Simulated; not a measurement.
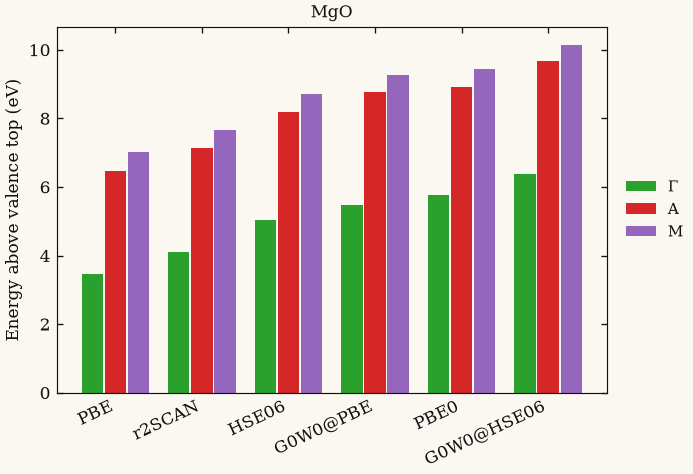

Lowest conduction level at each named k point, counted from the valence-band top at Γ, by several methods on one cell of MgO, space group P6_3/mmc, 4 atoms in the cell, relaxed with r2SCAN; a = 3.484 Å, c = 4.185 Å (hexagonal axes). All runs are without spin-orbit coupling and carry no moments. The cell is at 4 GPa in PBE.

> Does G0W0@PBE shift these levels rigidly from PBE?

The shifts are +2.03 eV at Γ, +2.29 eV at A and +2.26 eV at M, and at points that aren't plotted +2.18 eV (L) and +2.30 eV (H): over the named points that both runs hold, a spread of 0.27 eV on a mean of 2.21 eV, so one shift describes them only roughly.

> How do the methods rank at Γ?

From low to high: PBE 3.45, r2SCAN 4.09, HSE06 5.05, G0W0@PBE 5.48, PBE0 5.76, G0W0@HSE06 6.39 eV.

> Do the methods agree on which of these conduction levels is lowest?

Yes: all put it at Γ.

```
    method  program  Γ (eV)  A (eV)  M (eV)
       PBE  unnamed    3.45    6.48    7.01
    r2SCAN  unnamed    4.09    7.15    7.67
     HSE06  unnamed    5.05    8.18    8.70
  G0W0@PBE  unnamed    5.48    8.77    9.27
      PBE0  unnamed    5.76    8.92    9.45
G0W0@HSE06  unnamed    6.39    9.66   10.15
```

Settings. PBE: built-in PAW set, 12×12×6 k mesh, 420 eV cutoff, Fermi-Dirac smearing of 0.02 eV. r2SCAN: built-in PAW set, 12×12×6 k mesh, 500 eV cutoff, fixed occupations. HSE06: built-in PAW set, 6×6×4 k mesh, 420 eV cutoff, fixed occupations. G0W0@PBE: PBE, built-in PAW set, 6×6×4 k mesh, 420 eV cutoff, fixed occupations, G0W0 with empty bands 131, screening cutoff 120 eV and frequency treatment contour deformation. PBE0: built-in PAW set, 6×6×4 k mesh, 420 eV cutoff, fixed occupations. G0W0@HSE06: HSE06, built-in PAW set, 6×6×4 k mesh, 420 eV cutoff, fixed occupations, G0W0 with empty bands 165, screening cutoff 140 eV and frequency treatment contour deformation.

These are six of the 10 methods that were run on this cell. The usual form of MgO is rocksalt. r2SCAN, HSE06, PBE0 and G0W0@HSE06: the PAW data sets were made with another functional. LDA, GGA and most meta-GGA functionals understate gaps. The GW runs differ in bands or cutoffs. The GW values are at finite bands, cutoffs and mesh, short of the basis limit.

Cost: 6 timed runs behind this (inputs of 4 atoms) took 7.9 s to 3.3 min of wall time each (median 2.5 min), on 2 threads of Arm Neoverse V1 (where recorded). For example: PBE band structure, 7.9 s; r2SCAN single point, 15 s; PBE0 single point, 2.3 min; HSE06 single point, 2.6 min. Launch command of the longest: `dft run input.yaml --threads 2 --pin off --max-ram 3686MiB --backend cpu --events-out ev --progress --plain --runs-dir out`. Each time covers all that its run computed. Some hosts were shared, so the times are rough. The program was a development build.
